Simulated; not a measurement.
# Run report: SbS2, band-structure calculation

The run: band-structure calculation of SbS2 (P-3m1, 3 atoms in the cell). Method and program: DFT with r2SCAN, PAW plane waves, no spin polarisation.

The structure is a generated one, with these elements put on the sites of a known structure type; it need not be a known phase. Figures and captions count atoms from 1; the log counts them from 0 in places.

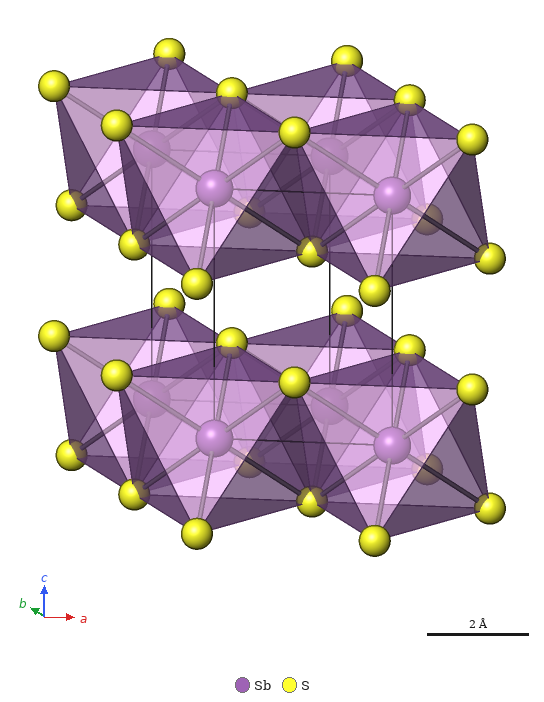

The structure (polyhedral view of the reduced cell, seen slightly off an axis; polyhedra are completed across the faces of the cell).

### Input file
```yaml
crystal:
  lattice:
    - [1.787367, 3.095806, 0.0]
    - [-1.787367, 3.095806, 0.0]
    - [0.0, 0.0, 5.093732]
  atoms:
    - { symbol: Sb, position: [0.0, 0.0, 0.0] }
    - { symbol: S, position: [0.6667, 0.6666, 0.2859] }
    - { symbol: S, position: [0.3333, 0.3334, 0.7141] }
  symmetry: { tolerance: 0.0003 }
kpoints:
  mp_grid: { grid: [11, 11, 7], shift: [0, 0, 0] }
  band_path:
    path:
      - [0.0, 0.0, 0.0]
      - [0.49999987, 0.50000004, 0.0]
      - [0.33333324, 0.66666685, 0.0]
      - [0.0, 0.0, 0.0]
      - [0.0, 0.0, 0.5]
      - [0.49999987, 0.50000004, 0.5]
      - [0.33333324, 0.66666685, 0.5]
      - [0.0, 0.0, 0.5]
      - [0.49999987, 0.50000004, 0.5]
      - [0.49999987, 0.50000004, 0.0]
      - [0.33333324, 0.66666685, 0.5]
    npoints: 14
magnetization:
  spin_polarized: false
scf:
  occupations: { method: fermi_dirac }
  lower_state_search: "off"
  max_iter: 200
hamiltonian:
  pseudopotentials: { kind: paw }
  xc: r2scan
basis:
  ecutwfc: 500
  fft_grid_basis: typed
output:
  forces: true
  stress: true
  eigenvalues: true
  bader: true
  populations: true
  elf: true
  write_potential: true
  volumetric_format: npy
  dos:
    e_range: [-12, 8]
    de: 0.05
    projected: { site_lists: { S: [S], Sb: [Sb] } }
  write_density: true
checkpoint:
  read: saved_state
```

Launched with:
```bash
dft run input.yaml --threads 1 --pin off --max-ram 2560MiB --backend cpu --events-out ev --progress --plain --runs-dir out
```

### What the program printed
```
Warning: the atoms were moved onto the symmetric positions of the space group found under crystal.symmetry.tolerance 3.0e-4 (fractional; no operation is sought that the atoms, as they stand in a round, miss by more than twice it, and no atom is moved by as much as it), and the run uses the moved positions. Before a round's move an operation carried an atom to 3.57e-4 Å from where it should land, the largest such distance. Atom 1 (counting from 0) moved farthest, by 2.06e-4 Å; the longest move in fractions of the cell, of whichever atom, is 0.24 of the tolerance, in 1 round. To run the atoms as typed, lower crystal.symmetry.tolerance until the operations that they miss are no longer found, or set crystal.symmetry.detect: false (a key that needs symmetry detection or time reversal refuses this as the deck is read). The positions used, in the order of the run's atom list: position: [0.0, 0.0, 0.0]; position: [0.6666666666666666, 0.6666666666666666, 0.2859]; position: [0.3333333333333333, 0.3333333333333333, 0.7141]; The lattice was moved too: crystal.lattice misses the space group found at crystal.symmetry.tolerance 3.0e-4 in a digit that the deck types, which is why this is a warning: making the lattice exact moves one of its numbers by a whole unit of that number's last typed decimal, or more. The operation that it misses by the most changes a squared length by the fraction 2.49e-6. The run uses the lattice that is a stretch of the typed one, with no rotation, onto the one that keeps every operation to a double's rounding (on a very oblique basis the stretch itself rounds by more); the deck's lattice vector that moved farthest moved by 2.57e-6 Å. To run the lattice as typed, set crystal.symmetry.tolerance under 2.49e-6, the least fraction by which an operation that the lattice misses changes a squared length (the same key also sets how far an atom may lie from its image, so lowering it can lose operations that the atoms keep only within it), or set crystal.symmetry.detect: false, as for the atoms. crystal.lattice made exact, in Å and degrees: [[1.7873657137298922, 3.0958082278867822, 0.0], [-1.7873657137298922, 3.0958082278867822, 0.0], [0.0, 0.0, 5.093732]]. Pasted over the deck's crystal.lattice, beside positions in fractional coordinates, it runs the same cell (given as lengths and angles, that cell in the form's own orientation, a rigid turn of the misfit's size from the one run here, for which a checkpoint.post_process_only pass over this run's state can be refused: where this run relaxes nothing, give such a pass this deck's own crystal.lattice, as typed; behind a relaxation, as crystal.lattice, the state's own cell, identity.cell in its checkpoint.json), and a matrix so pasted ends this notice, except on a very skew basis of the lattice, where the rounding of the pasted numbers themselves can read as a misfit: the cell is then moved again, and that move is told again. The lattice as run is in this notice's lattice.as_run_ang field (Run.prep()["deck_notices"] in Python, the deck_notice line of an events file, deck_notices of dft run --dry-run=json, or deck_notices in record.json in the deck's checkpoint.write directory).
Engine: dft, x86_64-unknown-linux-gnu
Pseudopotentials: kind: paw
Pseudopotential: Sb, paw, valence charge 15, recommended cutoff 500 eV (meta_gga), Sb.paw
Pseudopotential: S, paw, valence charge 6, recommended cutoff 500 eV (meta_gga), S.paw
Functional definition: r2SCAN
  parameter k0 = 0.174
  parameter k1 = 0.065
  parameter a1 = 4.9479
  exchange = r2scan_x(k0 = k0, k1 = k1, a1 = a1)
  correlation = r2scan_c
Crystal: 3 atoms, lattice volume = 56.371 Å³
Basis set: ecut = 500 eV, 1459 PW (Γ), exchange–correlation on 108×108×160 points (64 copies of the dense FFT grid, shifted against one another)
Bands: 18, of which v1, the nominal top of the filled ones, is band 14 counted from 1 (13 counted from 0)
Symmetry: 12 space group operations
Space group: P-3m1 (ITA 164), of the structure as read, at distance tolerance 1.2e-3 Å
k-points: 94 of 847
Non-local potential: Sb, projectors of the file, l = 0: 2, l = 1: 2, l = 2: 2, l = 3: 2
Non-local potential: S, projectors of the file, l = 0: 2, l = 1: 2, l = 2: 2
PAW form: soft (Blöchl's): semilocal exchange-correlation on the pseudo side does not see the compensation charge
PAW frozen core: Sb, regenerated for the run's functional (the file was generated under x = pbe(κ = 0.804, μ = 0.2195149727645171), c = pbe(β = 0.06672455060314922))
PAW frozen core: S, regenerated for the run's functional (the file was generated under x = pbe(κ = 0.804, μ = 0.2195149727645171), c = pbe(β = 0.06672455060314922))
PAW one-centre angular grid: Sb, 590 points (default); XC on 160 Gauss nodes
PAW one-centre angular grid: S, 302 points (default); XC on 160 Gauss nodes
Initial density: read from a saved state, or passed on in memory by an earlier SCF of this step, an earlier step, the calling program or the single point that the run made first
Initial wavefunctions: pseudopotential atomic-orbital guess
Functional: x = r2scan, c = r2scan; τ floored in thin density (d = 2e-4 eV/Å³)
iter 1 solved again at ethr=8.29e-7 eV; its pass at ethr=3.10e-3 eV (dr2=2.24e-4 eV) is discarded
SCF iter   1: F=-8310.482574 eV  HF=-8310.482135 eV  |F-HF|=4.39e-4  |Δ(HF+E_count)|=         —  Δρ=7.66e-4  dr2=2.24e-4  dr2_τ=5.24e-4  ethr=8.29e-7  ⟨swp⟩=2.7  Hψ=14103  notcnv=0
preconditioner: auto → Kerker (q_TF=auto, 2.413 Å⁻¹)  [metal: Δε(μ)=0.024 eV  Ē_g=11.148 eV  σ=0.100 eV  W_gap=0.06  n_scr=20 (ndim 8)  ℏωp=20.4 eV  f_vac=0.001  D(μ)=1.26/eV (n_scr^D=2)]
SCF iter   2: F=-8310.482654 eV  HF=-8310.482639 eV  |F-HF|=1.56e-5  |Δ(HF+E_count)|=   5.04e-4  Δρ=4.39e-4  dr2=8.32e-5  dr2_τ=1.27e-5  ethr=8.28e-7  ⟨swp⟩=2.0  Hψ=2806  notcnv=0
SCF iter   3: F=-8310.482677 eV  HF=-8310.482676 eV  |F-HF|=9.74e-7  |Δ(HF+E_count)|=   3.77e-5  Δρ=6.55e-5  dr2=3.64e-6  dr2_τ=1.92e-7  ethr=3.08e-7  ⟨swp⟩=2.2  Hψ=2294  notcnv=0
SCF iter   4: F=-8310.482678 eV  HF=-8310.482678 eV  |F-HF|=1.10e-7  |Δ(HF+E_count)|=   1.76e-6  Δρ=2.91e-5  dr2=5.38e-7  dr2_τ=3.46e-8  ethr=1.35e-8  ⟨swp⟩=2.3  Hψ=2280  notcnv=0
SCF iter   5: F=-8310.482678 eV  HF=-8310.482678 eV  |F-HF|=2.47e-8  |Δ(HF+E_count)|=   1.57e-7  Δρ=6.58e-6  dr2=2.79e-8  dr2_τ=2.73e-9  ethr=3.70e-10  ⟨swp⟩=10.0  Hψ=13052  notcnv=0
SCF 1 converged in 5 iterations: F = -8310.482678 eV  dr2 = 2.79e-8
  greatest PAW one-centre occupation: 0.995 electrons in one spin orbital (limit 2), on the Sb atom at site 0 (counted from 0), in its partial waves of l = 2
NSCF: frozen V_eff on 141 k-points
SCF converged after 5 iterations
Free energy (F): -8310.482678 eV
Harris-Foulkes:  -8310.482678 eV  (|F-HF|=2.47e-8)
Internal energy: -8310.440686 eV  (E = F + TS)
E sigma→0 (E₀):  -8310.461682 eV
Entropy (-TS):   -0.041992 eV (-13.997 meV/atom)
Fermi energy:    11.174341 eV
--- Per-component energies (eV) ---
  E_band       = -135.254725
  E_kinetic    = 427.073040
  E_local      = -1869.285862  (includes V_loc(G=0)·N_el)
  E_nonlocal   = 422.890183
  E_hartree    = 841.421550
  E_xc         = -313.597384
  E_vxc        = -295.431785  (∫ρ·V_xc dr)
  E_paw        = -5822.398517  (= ΣΔE_a)
  E_vpaw       = -518.972285  (= ΣTr[D̂ρ^β])
  E_aug_tail   = 0.000001  (compensation charges beyond the density's cutoff)
  E_vtau       = 15.631278  (kinetic-family band-sum trace: ∫τ·v_τ [+ j·A + Jᵃ·Aᵃ] dr)
  E_ewald      = -1996.830202
  E_core_change = 0.286503  (= ΣΔE_core)
  E_smearing   = -0.041992  (= −TS)
  E_closure    = 0.000000  (closes the sum)
  Σ components = -8310.482678   (vs F -8310.482678, Δ=0.00e0)
--- Forces (eV/Å), atoms counted from 1 ---
  atom   1  Sb     0.00000000     0.00000000     0.00000000
  atom   2  S      0.00000000    -0.00000000     0.82990449
  atom   3  S     -0.00000000     0.00000000    -0.82990449
  max |Σ_I F_I| component: 1.11e-16 eV/Å
--- Stress (GPa, compression-positive) ---
       17.951747       0.000000       0.000000
       -0.000000      17.951747      -0.000000
        0.000000       0.000000      21.718092
  P = ⅓ Tr σ = 19.2072 GPa (192.072 kbar)
--- Band table (eV; the first three rows and the last of 94) ---
  k-point 0: bands = ["-19.9616", "-19.9616", "-19.9500", "-19.9273", "-19.9273", "-6.5325", "-3.0639", "1.7177", "8.0907", "8.0907", "8.2642", "8.2642", "9.9943", "10.6359", "12.5611", "14.1467", "14.1467", "18.8065"]
  k-point 1: bands = ["-19.9616", "-19.9616", "-19.9499", "-19.9273", "-19.9273", "-6.4537", "-3.3324", "2.1327", "7.9752", "7.9752", "8.4320", "8.4320", "9.1399", "11.2525", "12.5965", "13.9332", "13.9332", "18.4416"]
  k-point 2: bands = ["-19.9616", "-19.9616", "-19.9497", "-19.9273", "-19.9273", "-6.2390", "-3.9003", "3.1290", "7.8626", "7.8626", "7.8759", "8.6704", "8.6704", "11.8869", "12.6522", "13.4992", "13.4992", "17.7457"]
  k-point 93: bands = ["-19.9771", "-19.9661", "-19.9272", "-19.9183", "-19.9137", "-3.1478", "-3.0252", "-0.0118", "3.5870", "3.8429", "4.5327", "9.1531", "9.4263", "12.2518", "14.3470", "14.6126", "15.5283", "17.9433"]
--- Löwdin populations: 3 sites ---
  site symbol       q [e]
     0     Sb     14.0657
     1      S      6.3475
     2      S      6.3475
  spilling = 0.008860 (of n_electrons = 27.000000)
--- Bader charges: 3 sites ---
  site symbol  charge [e]  shift [e]
     0     Sb      1.5185     0.0025
     1      S     -0.7593     0.0013
     2      S     -0.7593     0.0013
  estimated error of the sums over rays = 5.2e-4 e
```

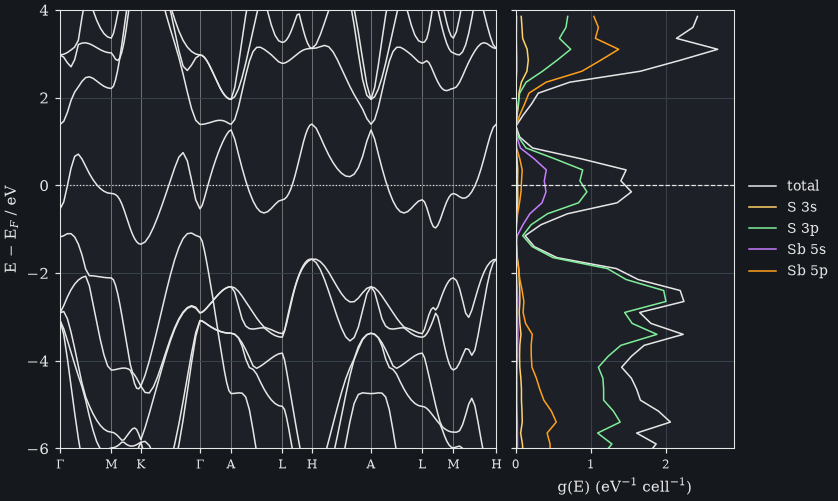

Band structure along Γ–M–K–Γ–A–L–H–A–L–M–H and density of states (projected on Löwdin-orthogonalised atomic shells), with energies from the Fermi level. Bands cross the Fermi level: a metal at this level of theory.

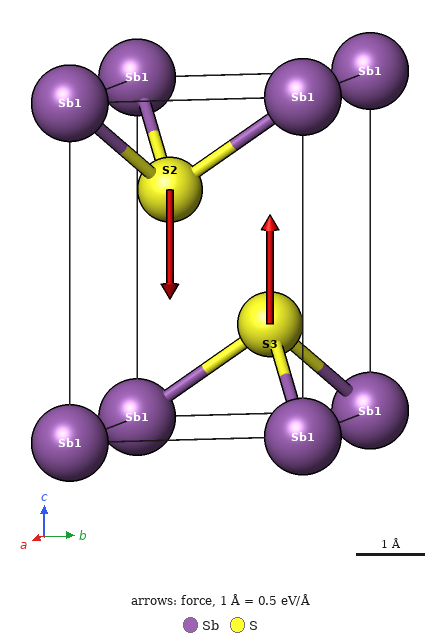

Forces on the atoms as red arrows (ball-and-stick view of the reduced cell, seen slightly off an axis; atoms are numbered from 1 in the order of the input). The largest act on S2, S3 (0.83 eV/Å). The geometry is not a stationary point of this energy.

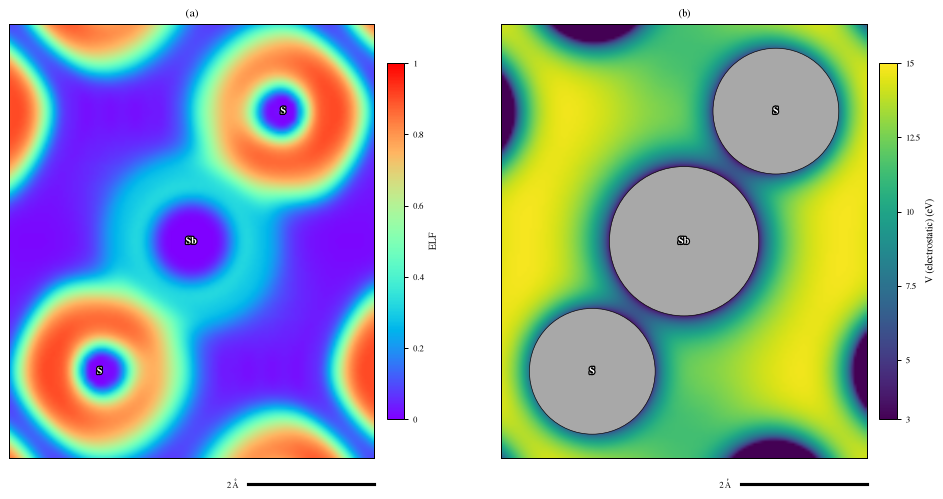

(a) electron localisation function; (b) electrostatic potential (local pseudopotential plus Hartree) felt by an electron on the (110) plane of the conventional cell. Grey discs, where drawn, cover atomic cores. Atoms in the plane: Sb and S. Sb–S (2.53 Å): the ELF is about 0.60 at the midpoint. Outside the cores the potential energy rises away from the atoms and is highest about 2.1 Å from the nearest atoms; outside the discs it spans about 11 eV, and its zero is arbitrary. The plotted fields are those of the smooth pseudo-waves, so they aren't physical inside the PAW spheres.

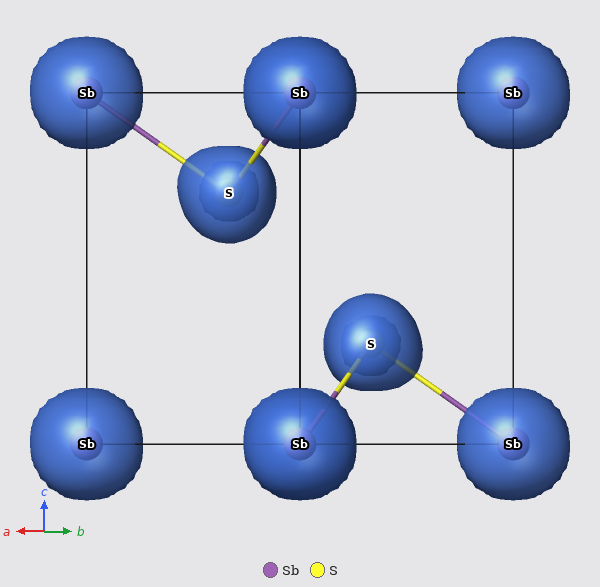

Isosurface of the valence electron density at 1 e/Å³ (blue), seen along [110]. Sticks mark near contacts. The outline is the cell set on symmetry axes. At this value the density breaks into separate islands; it holds about 45 % of the electrons treated as valence (semicore included). It is pinched off along the Sb–S (2.53 Å) contacts. On the grid the lowest density along these lines, outside the cores, is 0.51 e/Å³ (Sb–S, 2.53 Å).

### Results in brief

| quantity | value |
| --- | --- |
| outcome | converged |
| space group (tolerance 0.01 Å) | P-3m1 (164) |
| electrons treated | 27 |
| free energy | −8310.4827 eV |
| Fermi energy | 11.174 eV |
| pressure | 19.21 GPa |
| electronic character | metal |
| largest force (length of the vector) | 0.830 eV/Å |
| hardware | 1 thread of an x86-64 CPU, shared host |
| wall time | 29 s |
| peak memory | 0.57 GiB |

### Notes

The program warns: the structure was made exactly symmetric. The cell holds an odd number of electrons but the run has no spin polarisation. The cell is under a pressure of 19.2 GPa at this level, so it is not at its volume of zero pressure.
